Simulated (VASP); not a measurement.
## Geometry relaxation of CaS

The run: geometry relaxation of CaS (2 atoms in the cell). Method and program: DFT, plane waves, PAW, settings varied from a LDA run (VASP 6.6.1).

The structure was built on a prototype by a generator. The geometry comes from this level: PBE.

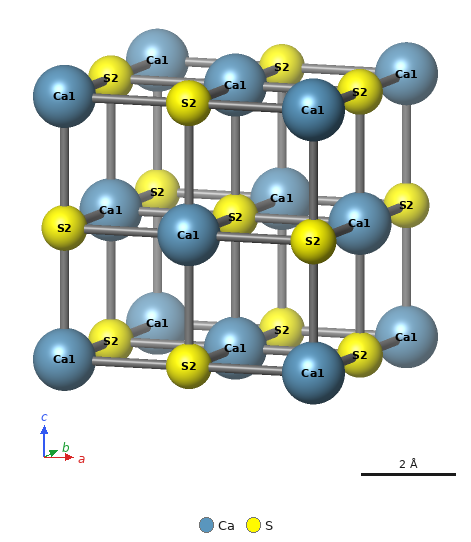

*The starting structure (ball-and-stick view of the cell 4 times as large as that of the calculation, set on its symmetry axes, seen slightly off an axis; atoms are numbered from 1 in the order of the input).*

Near neighbours in the crystal (not all of them lie inside the picture): Ca has 6 S at 2.86 Å; S has 6 Ca at 2.86 Å.

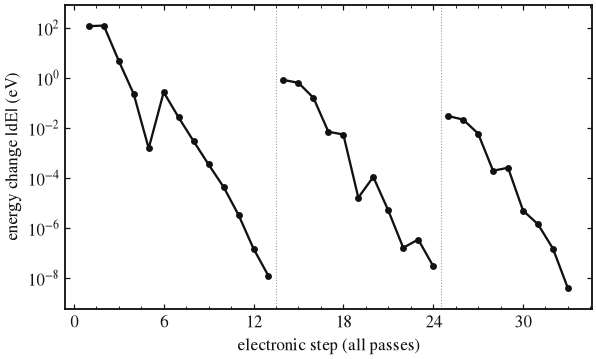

*Convergence of the self-consistent field: energy change |dE| against the electronic step. Each stretch between dotted lines is the SCF of one geometry step of a relaxation.*

The 3 ionic steps take 9 to 13 electronic steps each. The density is held fixed in the first few steps, and dE rises again when its update begins.

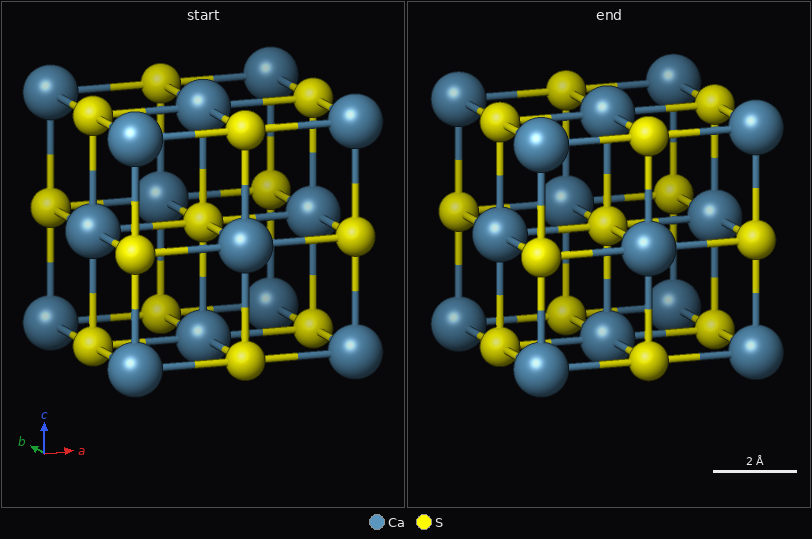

*Before (left) and after (right) the relaxation, at one scale (ball-and-stick view of the cell 4 times as large as that of the calculation, set on its symmetry axes, seen slightly off an axis).*

The atoms keep their places relative to the cell (all moves are under 0.005 Å). The volume changes by −7.2 %, with a = b = c 5.713 → 5.572 Å (−2.5 %). Among the contacts that change: Ca1–S2 2.857 → 2.786 Å. The space group stays Fm-3m (No. 225). (Atoms are counted from 1 in the order of the input.)

These pictures come from the run below.

**INCAR**
```
SIGMA = 0.020000
EDIFF = 1.00e-07
EDIFFG = -5.00e-03
GGA = CA
PREC = Accurate
IBRION = 2
ISIF = 3
ISMEAR = -1
NBANDS = 15
NSW = 40
LASPH = .TRUE.
LCHARG = .FALSE.
LWAVE = .FALSE.
LREAL = .FALSE.
ENCUT = 600
NELM = 65
```

**KPOINTS**
```
KPOINTS created by Atomic Simulation Environment
0
Gamma
8 8 8
0 0 0
```

**POSCAR**
```
Ca S
 1.0000000000000000
     0.0000000000000000    2.8565782364196779    2.8565782364196779
     2.8565782364196779    0.0000000000000000    2.8565782364196779
     2.8565782364196779    2.8565782364196779    0.0000000000000000
 Ca  S
   1   1
Cartesian
  0.0000000000000000  0.0000000000000000 -0.0000000000000000
  2.8565782364196779  2.8565782364196779  2.8565782364196779
```

Launched with:
```bash
mpirun -np 1 vasp_std
```

**OSZICAR**
```
N       E                     dE             d eps       ncg     rms          rms(c)
DAV:   1     0.118891423011E+03    0.11889E+03   -0.82430E+03   870   0.112E+03
DAV:   2    -0.655126107757E+01   -0.12544E+03   -0.11899E+03  1080   0.266E+02
DAV:   3    -0.114569367064E+02   -0.49057E+01   -0.48647E+01  1187   0.513E+01
DAV:   4    -0.116875170027E+02   -0.23058E+00   -0.23042E+00  1256   0.935E+00
DAV:   5    -0.116890694966E+02   -0.15525E-02   -0.15523E-02  1122   0.908E-01    0.514E+00
DAV:   6    -0.114160352178E+02    0.27303E+00   -0.39308E-01  1031   0.330E+00    0.331E+00
DAV:   7    -0.113893958225E+02    0.26639E-01   -0.86098E-02  1144   0.191E+00    0.164E+00
DAV:   8    -0.113864004272E+02    0.29954E-02   -0.13859E-02  1052   0.101E+00    0.294E-01
DAV:   9    -0.113860489172E+02    0.35151E-03   -0.98261E-04  1059   0.287E-01    0.925E-02
DAV:  10    -0.113860934517E+02   -0.44535E-04   -0.14659E-04  1309   0.897E-02    0.169E-02
DAV:  11    -0.113860968357E+02   -0.33840E-05   -0.13068E-05  1024   0.298E-02    0.302E-03
DAV:  12    -0.113860966835E+02    0.15220E-06   -0.64282E-07  1191   0.773E-03    0.262E-03
DAV:  13    -0.113860966712E+02    0.12329E-07   -0.29195E-08   631   0.161E-03
   1 F= -.11386097E+02 E0= -.11386097E+02  d E =-.113861E+02
       N       E                     dE             d eps       ncg     rms          rms(c)
DAV:   1    -0.122287278934E+02   -0.84263E+00   -0.19567E+01  1150   0.396E+01    0.640E+00
DAV:   2    -0.115824876570E+02    0.64624E+00   -0.14622E+00   954   0.110E+01    0.255E+00
DAV:   3    -0.114189142528E+02    0.16357E+00   -0.69623E-01  1477   0.647E+00    0.143E+00
DAV:   4    -0.114260794278E+02   -0.71652E-02   -0.15717E-02  1045   0.122E+00    0.710E-01
DAV:   5    -0.114316341610E+02   -0.55547E-02   -0.18999E-02  1306   0.436E-01    0.138E-01
DAV:   6    -0.114316175510E+02    0.16610E-04   -0.35207E-04  1017   0.128E-01    0.121E-01
DAV:   7    -0.114315053606E+02    0.11219E-03   -0.11120E-04  1336   0.776E-02    0.369E-02
DAV:   8    -0.114315002459E+02    0.51148E-05   -0.13639E-05  1270   0.348E-02    0.121E-02
DAV:   9    -0.114315004110E+02   -0.16509E-06   -0.66260E-07  1171   0.827E-03    0.919E-03
DAV:  10    -0.114315007627E+02   -0.35172E-06   -0.44718E-07  1172   0.730E-03    0.245E-03
DAV:  11    -0.114315007320E+02    0.30695E-07   -0.36091E-08   484   0.211E-03
   2 F= -.11431501E+02 E0= -.11431501E+02  d E =-.454041E-01
       N       E                     dE             d eps       ncg     rms          rms(c)
DAV:   1    -0.114619290235E+02   -0.30428E-01   -0.70091E-01  1199   0.786E+00    0.110E+00
DAV:   2    -0.114399758471E+02    0.21953E-01   -0.52887E-02  1088   0.202E+00    0.496E-01
DAV:   3    -0.114339176092E+02    0.60582E-02   -0.28667E-02  1473   0.131E+00    0.250E-01
DAV:   4    -0.114341151280E+02   -0.19752E-03   -0.87026E-04   989   0.280E-01    0.134E-01
DAV:   5    -0.114343759378E+02   -0.26081E-03   -0.41953E-04  1376   0.769E-02    0.308E-02
DAV:   6    -0.114343810267E+02   -0.50889E-05   -0.16122E-05   933   0.258E-02    0.129E-02
DAV:   7    -0.114343795965E+02    0.14302E-05   -0.51243E-07  1127   0.799E-03    0.667E-03
DAV:   8    -0.114343797488E+02   -0.15231E-06   -0.16055E-07  1111   0.480E-03    0.134E-03
DAV:   9    -0.114343797449E+02    0.39443E-08   -0.75865E-09   463   0.794E-04
   3 F= -.11434380E+02 E0= -.11434380E+02  d E =-.482831E-01
```

**Parts of OUTCAR**
```
k-points           NKPTS =     29   k-points in BZ     NKDIM =     29   number of bands    NBANDS=     15

   NELECT =      16.0000    total number of electrons

   dimension x,y,z NGX =    32 NGY =   32 NGZ =   32
   dimension x,y,z NGXF=    64 NGYF=   64 NGZF=   64

  energy-cutoff  :      600.00
  volume of cell :       43.26
      direct lattice vectors                 reciprocal lattice vectors
     0.000000000  2.786149196  2.786149196    -0.179459162  0.179459162  0.179459162
     2.786149196 -0.000000000  2.786149196     0.179459162 -0.179459162  0.179459162
     2.786149196  2.786149196 -0.000000000     0.179459162  0.179459162 -0.179459162

 k-points in reciprocal lattice and weights: KPOINTS created by Atomic Simulation Env
   0.00000000  0.00000000  0.00000000       0.002
   0.12500000  0.00000000  0.00000000       0.016
   0.25000000  0.00000000  0.00000000       0.016
   0.37500000  0.00000000  0.00000000       0.016
   0.50000000  0.00000000  0.00000000       0.008
   0.12500000  0.12500000  0.00000000       0.012
   0.25000000  0.12500000  0.00000000       0.047
   0.37500000  0.12500000  0.00000000       0.047
   0.50000000  0.12500000  0.00000000       0.047
  -0.37500000  0.12500000  0.00000000       0.047
  -0.25000000  0.12500000  0.00000000       0.047
  -0.12500000  0.12500000  0.00000000       0.023
   0.25000000  0.25000000  0.00000000       0.012
   0.37500000  0.25000000  0.00000000       0.047
   0.50000000  0.25000000  0.00000000       0.047
  -0.37500000  0.25000000  0.00000000       0.047
  -0.25000000  0.25000000  0.00000000       0.023
   0.37500000  0.37500000  0.00000000       0.012
   0.50000000  0.37500000  0.00000000       0.047
  -0.37500000  0.37500000  0.00000000       0.023
   0.50000000  0.50000000  0.00000000       0.006
   0.37500000  0.25000000  0.12500000       0.047
   0.50000000  0.25000000  0.12500000       0.094
  -0.37500000  0.25000000  0.12500000       0.047
   0.50000000  0.37500000  0.12500000       0.047
  -0.37500000  0.37500000  0.12500000       0.094
  -0.25000000  0.37500000  0.12500000       0.047
  -0.37500000  0.50000000  0.12500000       0.023
  -0.25000000  0.50000000  0.25000000       0.012

 E-fermi :   3.4879

 k-point     1 :       0.0000    0.0000    0.0000
  band No.  band energies     occupation
      1     -35.4800      2.00000
      2     -16.7666      2.00000
      3     -16.7666      2.00000
      4     -16.7666      2.00000
      5      -8.4699      2.00000
      6       3.0479      2.00000
      7       3.0479      2.00000
      8       3.0479      2.00000
      9       6.9837      0.00000
     10       6.9837      0.00000
     11       6.9837      0.00000
     12       7.3536      0.00000
     13       7.6853      0.00000
     14       7.6853      0.00000
     15      13.8252      0.00000

 k-point     2 :       0.1250    0.0000    0.0000
  band No.  band energies     occupation
      1     -35.4775      2.00000
      2     -16.8032      2.00000
      3     -16.7692      2.00000
      4     -16.7692      2.00000
      5      -8.3388      2.00000
      6       2.3151      2.00000
      7       2.7773      2.00000
      8       2.7773      2.00000
      9       7.0251      0.00000
     10       7.2370      0.00000
     11       7.2370      0.00000
     12       8.1387      0.00000
     13       8.1530      0.00000
     14       8.1530      0.00000
     15      14.1105      0.00000

 k-point     3 :       0.2500    0.0000    0.0000
  band No.  band energies     occupation
      1     -35.4712      2.00000
      2     -16.8893      2.00000
      3     -16.7755      2.00000
      4     -16.7755      2.00000
      5      -8.0052      2.00000
      6       1.0359      2.00000
      7       2.2615      2.00000
      8       2.2615      2.00000
      9       7.1749      0.00000
     10       7.8758      0.00000
     11       7.8758      0.00000
     12       9.2961      0.00000
     13       9.2961      0.00000
     14       9.5298      0.00000
     15      13.6558      0.00000

 k-point     4 :       0.3750    0.0000    0.0000
  band No.  band energies     occupation
      1     -35.4650      2.00000
      2     -16.9723      2.00000
      3     -16.7819      2.00000
      4     -16.7819      2.00000
      5      -7.6392      2.00000
      6       0.0190      2.00000
      7       1.8558      2.00000
      8       1.8558      2.00000
      9       7.6521      0.00000
     10       8.7343      0.00000
     11       8.7343      0.00000
     12       9.7638      0.00000
     13      10.5906      0.00000
     14      10.5906      0.00000
     15      13.1051      0.00000

 k-point     5 :       0.5000    0.0000    0.0000
  band No.  band energies     occupation
      1     -35.4624      2.00000
      2     -17.0059      2.00000
      3     -16.7845      2.00000
      4     -16.7845      2.00000
      5      -7.4745      2.00000
      6      -0.3689      2.00000
      7       1.7083      2.00000
      8       1.7083      2.00000
      9       8.1992      0.00000
     10       9.1461      0.00000
     11       9.2606      0.00000
     12       9.2606      0.00000
     13      11.5223      0.00000
     14      11.5223      0.00000
     15      11.9468      0.00000

 [... the levels of 23 k-points are left out ...]

 k-point    29 :      -0.2500    0.5000    0.2500
  band No.  band energies     occupation
      1     -35.4568      2.00000
      2     -16.8869      2.00000
      3     -16.8869      2.00000
      4     -16.8504      2.00000
      5      -7.6015      2.00000
      6       1.0999      2.00000
      7       1.0999      2.00000
      8       1.3114      2.00000
      9       7.7520      0.00000
     10       7.7520      0.00000
     11       9.0695      0.00000
     12       9.6140      0.00000
     13       9.9340      0.00000
     14      12.7468      0.00000
     15      13.3952      0.00000

  Total        0.0025614      0.0025614      0.0025614      0.0000000      0.0000000     -0.0000000
  in kB        0.0948741      0.0948741      0.0948741      0.0000000      0.0000000     -0.0000000
  external PRESSURE =       0.0948741 kB  Pullay stress =       0.0000000 kB

 POSITION                                       TOTAL-FORCE (eV/Angst)
 -----------------------------------------------------------------------------------
      0.00000      0.00000      0.00000        -0.000000     -0.000000      0.000000
      2.78615      2.78615      2.78615         0.000000      0.000000     -0.000000
 -----------------------------------------------------------------------------------
    total drift:                                0.000000     -0.000000     -0.000000

  FREE ENERGIE OF THE ION-ELECTRON SYSTEM (eV)
  ---------------------------------------------------
  free  energy   TOTEN  =       -11.4343797449 eV

  energy  without entropy=      -11.4343797449  energy(sigma->0) =      -11.43437974
```

**CONTCAR**
```
Ca S
   1.00000000000000
     0.0000000000000000    2.7861491955872375    2.7861491955872375
     2.7861491955872375   -0.0000000000000000    2.7861491955872375
     2.7861491955872375    2.7861491955872375   -0.0000000000000000
  Ca              S
     1     1
Direct
     0.0000000000000000    0.0000000000000000    0.0000000000000000
     0.5000000000000000    0.5000000000000000    0.5000000000000000

  0.00000000E+00  0.00000000E+00  0.00000000E+00
  0.00000000E+00  0.00000000E+00  0.00000000E+00
```

**Summary**

| quantity | value |
| --- | --- |
| outcome | converged |
| space group (tolerance 0.01 Å) | Fm-3m (225) |
| electrons treated | 16 |
| free energy | −11.4344 eV |
| Fermi energy | 3.488 eV |
| pressure | 0.01 GPa |
| final volume | 43.26 Å³ |
| largest force (length of the vector) at the end | under 0.001 eV/Å |
| final cell | a = 3.940 Å, b = 3.940 Å, c = 3.940 Å, α = 60.00°, β = 60.00°, γ = 60.00° |
| hardware | 1 CPU thread, shared host |
| wall time | 82 s |
| peak memory | 0.18 GiB |

Settings noted for this run: ENCUT = 600; NELM = 65. The volume changed by more than 5 % on the plane waves of the start, so the result carries a basis error; a second relaxation from the end is advised.

Hardware: one MPI rank of Intel Xeon Platinum 8488C. The machine was shared with other jobs.
